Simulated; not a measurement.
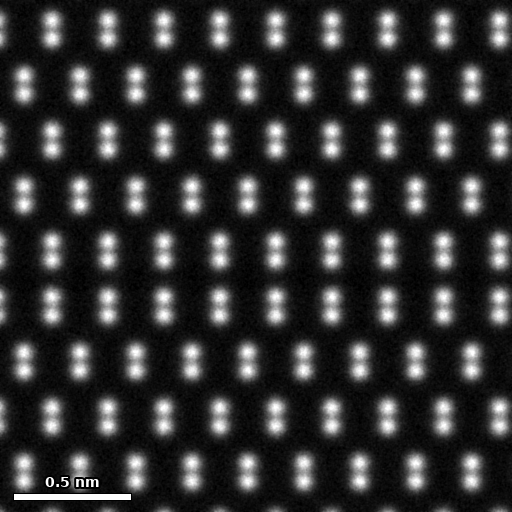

Z-contrast image of W (P6_3/mmc, No. 194) along [101]. Simulation: incoherent imaging, intensity Z^1.6 per atom, probe width 0.56 Å, thin sample. The probe carries 25 % of its weight in a tail 2.5 times as wide. The display is stretched by a gamma of 0.8; percentages refer to the linear signal. Shot noise was added.

One planar defect was built into the perfect crystal by geometry alone, without relaxation. Host structure: the input geometry of an electronic-structure calculation (not necessarily at equilibrium); the starting structure was generated, so it need not be a known form of this composition.

Question: Find the planar defect and say what kind it is.

Answer: A planar fault (a stacking fault) runs horizontally about 12 Å below the top edge. The part above it is shifted along the boundary by 1/2 of the 2.40 Å repeat of the rows (1.2 Å to the right, the same as to the left); both parts keep the same orientation.

Cost: the HSE06 single point behind this (2 atoms in its input) took 2.7 min of wall time on 4 threads (processor not recorded). The program was a development build.
